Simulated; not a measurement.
**Geometry relaxation, with input and output: InP (part 1 of 2)**

System: InP (4 atoms in the cell).
Method: DFT, PBE, PAW with the program's default frozen-core files, scalar-relativistic, no spin polarisation.

Its volume is 0.88 times that of the source entry. It belongs to a series of runs on one base structure; here: shape and atoms relaxed at 0.88 of the volume. Figures and captions count atoms from 1; the log counts them from 0 in places.

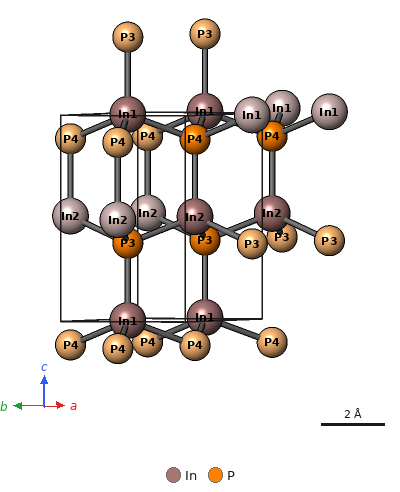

The starting structure (ball-and-stick view of the cell of the calculation, repeated 2 × 1 × 1, seen at an oblique angle; neighbours outside the cell are drawn fainter; atoms are numbered from 1 in the order of the input). Near neighbours in the crystal (not all of them lie inside the picture): In has 4 P at 2.47 to 2.48 Å; P has 4 In at 2.47 to 2.48 Å.

Key numbers:

```json
{"quantity": "outcome", "value": "converged"}
{"quantity": "space group (tolerance 0.01 Å)", "value": "P6₃mc (186)"}
{"quantity": "electrons treated", "value": "36"}
{"quantity": "free energy", "value": "−12707.6366 eV"}
{"quantity": "Fermi energy", "value": "8.743 eV"}
{"quantity": "pressure", "value": "10.18 GPa"}
{"quantity": "final volume", "value": "93.11 Å³"}
{"quantity": "largest force (length of the vector) at the end", "value": "0.003 eV/Å"}
{"quantity": "final cell", "value": "a = 4.027 Å, b = 4.027 Å, c = 6.629 Å, α = 90.00°, β = 90.00°, γ = 120.00°"}
{"quantity": "hardware", "value": "1 thread of Intel Xeon (Sapphire Rapids), 64 GiB of memory available, shared host"}
{"quantity": "wall time", "value": "21 s"}
{"quantity": "peak memory", "value": "0.43 GiB"}
```

Notes:

The cell is under a pressure of 10.2 GPa at this level, so it is not at its volume of zero pressure.

The input:
```yaml
crystal:
  lattice:
    - [4.0314656169, 0.0, 0.0]
    - [-2.0157328084, 3.4913516387, 0.0]
    - [0.0, 0.0, 6.615130791]
  atoms:
    - { symbol: In, position: [0.3333333333, 0.6666666667, 0.0006343606] }
    - { symbol: In, position: [0.6666666667, 0.3333333333, 0.5006343606] }
    - { symbol: P, position: [0.3333333333, 0.6666666667, 0.3753656394] }
    - { symbol: P, position: [0.6666666667, 0.3333333333, 0.8753656394] }
kpoints:
  mp_grid: { grid: [9, 9, 5] }
scf:
  occupations: { method: fermi_dirac, width: 0.08 }
hamiltonian:
  xc: pbe
  pseudopotentials: { kind: paw }
output:
  forces: true
  stress: true
  write_density: true
  write_potential: true
  elf: true
  volumetric_format: npy
relax:
  f_tol: 0.005
  max_steps: 30
  cell: { stress_tol: 0.06, fix: [volume] }
```

Launched with:
```bash
dft run input.yaml --threads 1 --pin off --max-ram 3072MiB --backend cpu --events-out ev --progress --plain --runs-dir out
```

Log:
```
Engine: dft, x86_64-unknown-linux-gnu
Pseudopotentials: kind: paw
Pseudopotential: In, paw, valence charge 13, recommended cutoff 420 eV (normal), In.paw
Pseudopotential: P, paw, valence charge 5, recommended cutoff 420 eV (normal), P.paw
Functional definition: PBE
  parameter kappa = 0.804
  parameter beta = 0.06672455060314922
  exchange = pbe_x(kappa = kappa, mu = beta*pi^2/3)
  correlation = pbe_c(beta = beta)
Crystal: 4 atoms, lattice volume = 93.110 Å³
Basis set: ecut = 420 eV, 1811 PW (Γ), exchange–correlation on 54×54×90 points (8 copies of the dense FFT grid, shifted against one another)
Bands: 22, of which v1, the nominal top of the filled ones, is band 18 counted from 1 (17 counted from 0)
Symmetry: 12 space group operations
Space group: P63mc (ITA 186), of the structure as read, at distance tolerance 4.5e-5 Å
k-points: 36 of 405 (time reversal used)
Non-local potential: In, projectors of the file, l = 0: 2, l = 1: 2, l = 2: 2, l = 3: 2
Non-local potential: P, projectors of the file, l = 0: 2, l = 1: 2, l = 2: 2
PAW form: soft (Blöchl's): semilocal exchange-correlation on the pseudo side does not see the compensation charge
PAW one-centre angular grid: In, 590 points (default); XC on 64 Gauss nodes
PAW one-centre angular grid: P, 110 points (default); XC on 64 Gauss nodes
Initial density: superposition of atomic densities (neutral atoms: chi_scale 0, normalization atom), corrected by the library's trained network
Initial wavefunctions: pseudopotential atomic-orbital guess
Functional: x = pbe(κ = 0.804, μ = 0.2195149727645171), c = pbe(β = 0.06672455060314922)
SCF iter   1: F=—  HF=-12707.638273 eV  |F-HF|=—  |Δ(HF+E_count)|=         —  Δρ=1.63e-3  dr2=4.97e-3  ethr=1.77e-3  ⟨swp⟩=7.4  Hψ=4368  notcnv=0
preconditioner: auto → Resta (q_TF=auto, 2.329 Å⁻¹)  ε∞=3.9  [insulator: Δε(μ)=1.209 eV  Ē_g=13.607 eV  σ=0.080 eV  W_gap=1.00  n_scr=22 (ndim 8)  ℏωp=23.1 eV  f_vac=0.021  D(μ)=0.00/eV (n_scr^D=0)  ε∞_Penn≈3.9]
SCF iter   2: F=—  HF=-12707.636347 eV  |F-HF|=—  |Δ(HF+E_count)|=   1.93e-3  Δρ=7.15e-4  dr2=8.70e-4  ethr=1.38e-5  ⟨swp⟩=2.7  Hψ=1779  notcnv=0
SCF iter   3: F=—  HF=-12707.636216 eV  |F-HF|=—  |Δ(HF+E_count)|=   1.31e-4  Δρ=2.23e-4  dr2=6.75e-5  ethr=2.42e-6  ⟨swp⟩=2.4  Hψ=1258  notcnv=0
SCF iter   4: F=—  HF=-12707.636238 eV  |F-HF|=—  |Δ(HF+E_count)|=   2.19e-5  Δρ=9.00e-5  dr2=1.14e-5  ethr=1.88e-7  ⟨swp⟩=2.4  Hψ=1220  notcnv=0
SCF iter   5: F=—  HF=-12707.636249 eV  |F-HF|=—  |Δ(HF+E_count)|=   1.12e-5  Δρ=1.66e-5  dr2=3.31e-7  ethr=3.16e-8  ⟨swp⟩=2.0  Hψ=1109  notcnv=0
SCF iter   6: F=-12707.636250 eV  HF=-12707.636250 eV  |F-HF|=4.14e-8  |Δ(HF+E_count)|=   6.05e-7  Δρ=3.57e-6  dr2=1.38e-8  ethr=2.78e-10  ⟨swp⟩=10.2  Hψ=5474  notcnv=0
SCF 1 converged in 6 iterations: F = -12707.636250 eV  dr2 = 1.38e-8
  greatest PAW one-centre occupation: 0.980 electrons in one spin orbital (limit 2), on the In atom at site 0 (counted from 0), in its partial waves of l = 2
relax step   1: F+E_penalty+E_count = -12707.63624972 eV  Δ(F+E_penalty+E_count) = +0.000e0 eV  max|allowed force component| = 3.371e-2 eV/Å  Δτ_max = 0.0000 Å  P = +10.188 GPa  Ω = 93.110 Å³  fix = [volume]  reactions: volume +10.188 GPa  (6 SCF iters, dr2 threshold 1.00e-7 eV, accepted)
Initial density: handed on by an earlier stage of this run
Initial wavefunctions: those handed on with the density
iter 1 solved again at ethr=1.75e-7 eV; its pass at ethr=3.10e-3 eV (dr2=6.31e-5 eV) is discarded
SCF iter   1: F=—  HF=-12707.636567 eV  |F-HF|=—  |Δ(HF+E_count)|=         —  Δρ=3.17e-4  dr2=5.92e-5  ethr=1.75e-7  ⟨swp⟩=3.3  Hψ=4941  notcnv=0
preconditioner: auto → Resta (q_TF=auto, 2.329 Å⁻¹)  ε∞=3.9  [insulator: Δε(μ)=1.204 eV  Ē_g=13.597 eV  σ=0.080 eV  W_gap=1.00  n_scr=22 (ndim 8)  ℏωp=23.1 eV  f_vac=0.020  D(μ)=0.00/eV (n_scr^D=0)  ε∞_Penn≈3.9]
SCF iter   2: F=—  HF=-12707.636562 eV  |F-HF|=—  |Δ(HF+E_count)|=   4.64e-6  Δρ=1.64e-4  dr2=1.94e-5  ethr=1.64e-7  ⟨swp⟩=1.1  Hψ=796  notcnv=0
SCF iter   3: F=—  HF=-12707.636558 eV  |F-HF|=—  |Δ(HF+E_count)|=   4.68e-6  Δρ=2.65e-5  dr2=5.64e-7  ethr=5.39e-8  ⟨swp⟩=2.0  Hψ=1086  notcnv=0
SCF iter   4: F=—  HF=-12707.636557 eV  |F-HF|=—  |Δ(HF+E_count)|=   1.18e-7  Δρ=8.14e-6  dr2=7.40e-8  ethr=1.97e-10  ⟨swp⟩=10.0  Hψ=5552  notcnv=0
SCF iter   5: F=-12707.636557 eV  HF=-12707.636557 eV  |F-HF|=2.09e-9  |Δ(HF+E_count)|=   4.58e-8  Δρ=2.31e-6  dr2=3.35e-9  ethr=1.97e-10  ⟨swp⟩=9.1  Hψ=4971  notcnv=0
SCF 2 converged in 5 iterations: F = -12707.636557 eV  dr2 = 3.35e-9
relax step   2: F+E_penalty+E_count = -12707.63655744 eV  Δ(F+E_penalty+E_count) = -3.077e-4 eV  max|allowed force component| = 7.857e-3 eV/Å  Δτ_max = 0.0037 Å  P = +10.178 GPa  Ω = 93.110 Å³  energy of the carried Pulay correction = -1.342e-17 eV  fix = [volume]  reactions: volume +10.178 GPa  (5 SCF iters, dr2 threshold 7.10e-8 eV, accepted)
iter 1 solved again at ethr=2.28e-9 eV; its pass at ethr=3.10e-3 eV (dr2=8.20e-7 eV) is discarded
SCF iter   1: F=—  HF=-12707.636556 eV  |F-HF|=—  |Δ(HF+E_count)|=         —  Δρ=3.83e-5  dr2=1.10e-6  ethr=2.28e-9  ⟨swp⟩=3.4  Hψ=4890  notcnv=0
preconditioner: auto → Resta (q_TF=auto, 2.329 Å⁻¹)  ε∞=3.9  [insulator: Δε(μ)=1.202 eV  Ē_g=13.597 eV  σ=0.080 eV  W_gap=1.00  n_scr=22 (ndim 8)  ℏωp=23.1 eV  f_vac=0.019  D(μ)=0.00/eV (n_scr^D=0)  ε∞_Penn≈3.9]
SCF iter   2: F=—  HF=-12707.636562 eV  |F-HF|=—  |Δ(HF+E_count)|=   6.41e-6  Δρ=1.71e-5  dr2=2.26e-7  ethr=2.28e-9  ⟨swp⟩=2.0  Hψ=1460  notcnv=0
SCF iter   3: F=—  HF=-12707.636562 eV  |F-HF|=—  |Δ(HF+E_count)|=   2.68e-8  Δρ=3.84e-6  dr2=1.34e-8  ethr=6.27e-10  ⟨swp⟩=2.8  Hψ=1462  notcnv=0
SCF iter   4: F=-12707.636562 eV  HF=-12707.636562 eV  |F-HF|=4.26e-10  |Δ(HF+E_count)|=   3.49e-9  Δρ=5.84e-7  dr2=4.42e-10  ethr=1.07e-11  ⟨swp⟩=8.7  Hψ=4659  notcnv=0
SCF 3 converged in 4 iterations: F = -12707.636562 eV  dr2 = 4.42e-10
relax step   3: F+E_penalty+E_count = -12707.63656203 eV  Δ(F+E_penalty+E_count) = -4.592e-6 eV  max|allowed force component| = 3.499e-3 eV/Å  Δτ_max = 0.0004 Å  P = +10.177 GPa  Ω = 93.110 Å³  energy of the carried Pulay correction = -4.473e-18 eV  fix = [volume]  reactions: volume +10.177 GPa  (4 SCF iters, dr2 threshold 3.86e-9 eV, accepted)
Initial wavefunctions: pseudopotential atomic-orbital guess (no wavefunctions were taken with the density)
iter 1 solved again at ethr=8.25e-8 eV; its pass at ethr=3.10e-3 eV (dr2=2.97e-5 eV) is discarded
SCF iter   1: F=—  HF=-12707.636557 eV  |F-HF|=—  |Δ(HF+E_count)|=         —  Δρ=3.74e-6  dr2=2.40e-9  ethr=8.25e-8  ⟨swp⟩=4.3  Hψ=6897  notcnv=0
eigensolver tolerance schedule: the retry pair's looser diagonalisation over-reported the residual by 12353.31 of it (diagonalisation noise at 0.49 of the residual, at the tolerance the schedule requests for it); recorded, not acted on — ethr = c·dr2/N_el stays at c = 1.0e-1
preconditioner: auto → Resta (q_TF=auto, 2.329 Å⁻¹)  ε∞=3.9  [insulator: Δε(μ)=1.202 eV  Ē_g=13.597 eV  σ=0.080 eV  W_gap=1.00  n_scr=22 (ndim 8)  ℏωp=23.1 eV  f_vac=0.020  D(μ)=0.00/eV (n_scr^D=0)  ε∞_Penn≈3.9]
SCF iter   2: F=—  HF=-12707.636567 eV  |F-HF|=—  |Δ(HF+E_count)|=   9.64e-6  Δρ=2.01e-6  dr2=8.26e-10  ethr=6.67e-12  ⟨swp⟩=4.0  Hψ=1888  notcnv=0
SCF iter   3: F=—  HF=-12707.636567 eV  |F-HF|=—  |Δ(HF+E_count)|=   1.30e-8  Δρ=6.67e-7  dr2=1.16e-10  ethr=2.30e-12  ⟨swp⟩=2.0  Hψ=1095  notcnv=0
SCF iter   4: F=-12707.636567 eV  HF=-12707.636567 eV  |F-HF|=3.64e-12  |Δ(HF+E_count)|=   1.35e-9  Δρ=9.96e-8  dr2=1.32e-11  ethr=1.00e-12  ⟨swp⟩=9.2  Hψ=4681  notcnv=0
SCF 4 converged in 4 iterations: F = -12707.636567 eV  dr2 = 1.32e-11
relax step   4: F+E_penalty+E_count = -12707.63656711 eV  Δ(F+E_penalty+E_count) = -5.076e-6 eV  max|allowed force component| = 3.477e-3 eV/Å  Δτ_max = 0.0000 Å  P = +10.177 GPa  Ω = 93.110 Å³  fix = [volume]  reactions: volume +10.177 GPa  stress off target by 2.61e-2 GPa on what of the cell is left free  SCF on the basis re-selected at this cell (its energy is not comparable with the rows above)  (4 SCF iters)
```

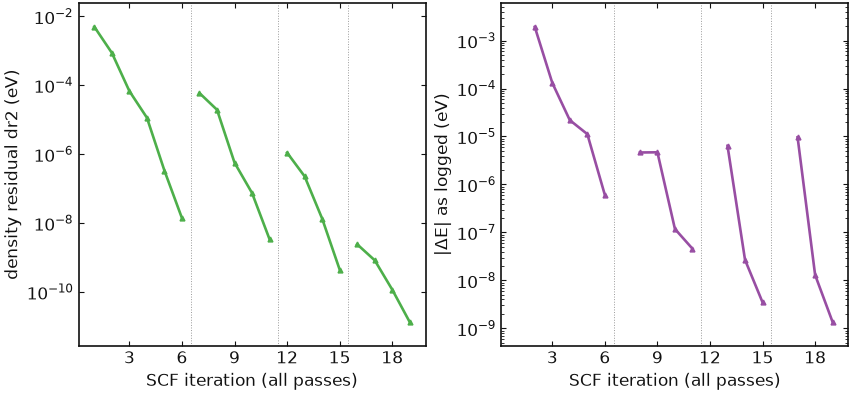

Convergence of the self-consistent field: density residual dr2 and size of the energy change against the SCF iteration. The dotted lines part the SCF passes of the relaxation: geometry steps, rejected trials and re-solves on a re-selected basis. The passes take 6, 5, 4 and 4 iterations.

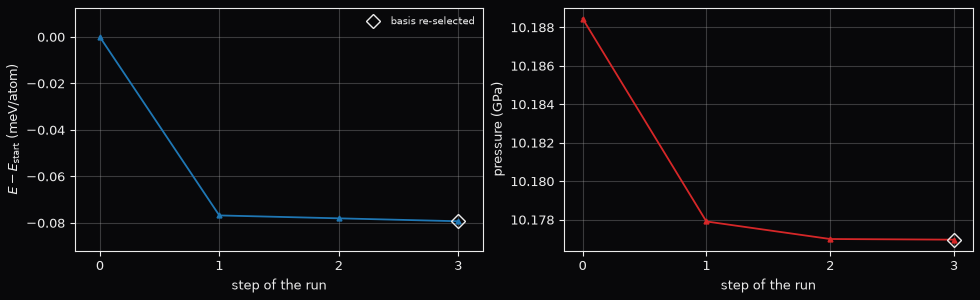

Progress of the relaxation, step by step (the first geometry is step 0 here and step 1 in the log). The largest moves relative to the cell, 0.004 Å, are those of In1, In2, P3 and P4. Largest moves by element: P 0.004 Å, In 0.004 Å. The space group stays P6_3mc (No. 186). The energy falls by 0.1 meV per atom in 2 geometry steps. The largest force component goes from 0.034 to 0.0035 eV/Å. The pressure goes from 10.19 to 10.18 GPa. A last SCF at the same geometry on a re-selected plane-wave basis shifts the energy by next to nothing (0.0 meV per atom). (Atoms are counted from 1 in the order of the input.)

```
basis re-selected at this cell: Δ(F+E_penalty+E_count) = -5.076e-6 eV, ΔP = -0.000 GPa vs the last step (what re-selecting the basis moved, of the pressure what is left beyond the Pulay correction that the steps carried, after the strain that the cell walked since its last selection, with what the two solves' SCF thresholds leave and, on support functions, any second-order correction that the steps lacked; it is no measure of the basis error at this ecutwfc). This SCF's stress stands 2.61e-2 GPa from its target on what of the cell is left free (relax.cell.stress_tol is 6.00e-2 GPa) and its largest allowed force component is 3.48e-3 eV/Å (relax.f_tol is 5.00e-3 eV/Å): within both
SCF converged after 4 iterations
Free energy (F): -12707.636567 eV
Harris-Foulkes:  -12707.636567 eV  (|F-HF|=3.64e-12)
Internal energy: -12707.636558 eV  (E = F + TS)
E sigma→0 (E₀):  -12707.636563 eV
Entropy (-TS):   -0.000009 eV (-0.002 meV/atom)
Fermi energy:    8.742599 eV
--- Per-component energies (eV) ---
  E_band       = -74.413270
  E_kinetic    = 633.012725
  E_local      = -2706.178783  (includes V_loc(G=0)·N_el)
  E_nonlocal   = 803.777133
  E_hartree    = 1071.536622
  E_xc         = -555.773235
  E_vxc        = -323.189707  (∫ρ·V_xc dr)
  E_paw        = -9450.676069  (= ΣΔE_a)
  E_vpaw       = -624.907948  (= ΣTr[D̂ρ^β])
  E_aug_tail   = 0.000059  (compensation charges beyond the density's cutoff)
  E_ewald      = -2503.335009
  E_smearing   = -0.000009  (= −TS)
  E_closure    = -0.000000  (closes the sum)
  Σ components = -12707.636567   (vs F -12707.636567, Δ=0.00e0)
```
